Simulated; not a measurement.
System: PbS.

Input

```
crystal:
  lattice:
    - [4.2471600199, 0.0, 0.0]
    - [0.0, 4.2471600199, 0.0]
    - [0.0, 0.0, 30.91340344]
  atoms:
    - { symbol: Pb, position: [0.0, 0.5, 0.2454810444] }
    - { symbol: Pb, position: [0.5, 0.0, 0.3367906565] }
    - { symbol: S, position: [0.0, 0.5, 0.3322746679] }
    - { symbol: S, position: [0.5, 0.0, 0.2499970329] }
  periodic: [true, true, false]
basis:
  ecutwfc: 420
kpoints:
  mp_grid: { grid: [6, 6, 1] }
hamiltonian:
  xc: pbe
scf:
  occupations: { method: gaussian, width: 0.02 }
output:
  forces: true
  stress: true
  eigenvalues: true
  write_density: true
  write_potential: true
  elf: true
  volumetric_format: npy
relax:
  adjacent_minimum: "off"
  f_tol: 0.01
  max_steps: 80
  cell: { stress_2d_tol: 0.02 }
```

Command:

```sh
dft run input.yaml --threads 1 --pin off --max-ram 2048MiB --backend cpu --events-out ev --progress --plain --runs-dir out
```

The fields are those of the relaxed geometry.

A structure generated by program, which may or may not match a known phase.

All numbers below come from DFT PBE, scalar-relativistic, plane waves, PAW.

Predict the valence pseudo-density and electron localisation function between the atoms.

Pb–S (2.69 Å): ρ at the midpoint is about 0.37 e/Å³; the ELF peaks at about 0.85 in the valence shell of S, 0.8 Å from its nucleus, and drops to about 0.25 between the two atoms.
Pb–S (3.01 Å): the density is about 0.21 e/Å³ at the midpoint; the ELF peaks at about 0.85 in the valence shell of S, 0.8 Å from its nucleus, and drops to about 0.20 between the two atoms.

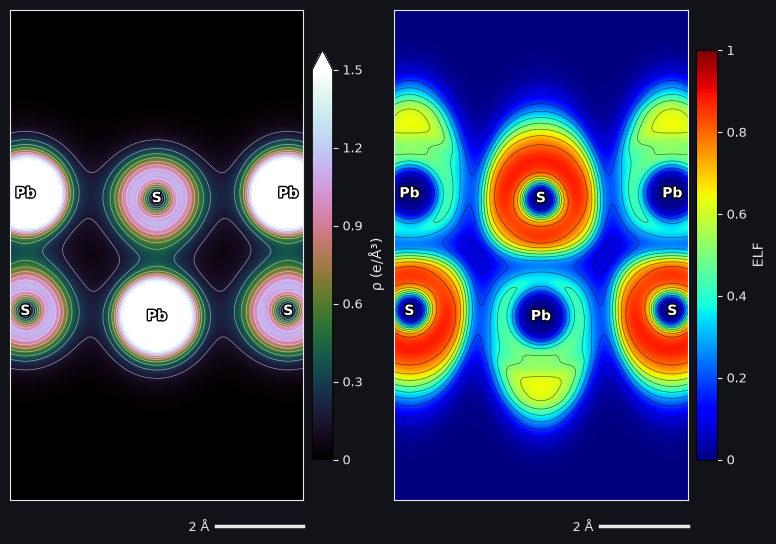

Computed valence pseudo-density and electron localisation function on the (11̄0) plane of the calculation cell, a cut from vacuum to vacuum, in this order. 

The density is the valence pseudo-density of a PAW calculation; it isn't the true density close to the nuclei.

The PBE cell relaxation behind this (4 atoms in its input) took 58 s of wall time on one thread of Intel Xeon Platinum 8259CL (Skylake/Cascade Lake), with a peak memory of 0.66 GiB. The host was shared with other jobs. The program was a development build.
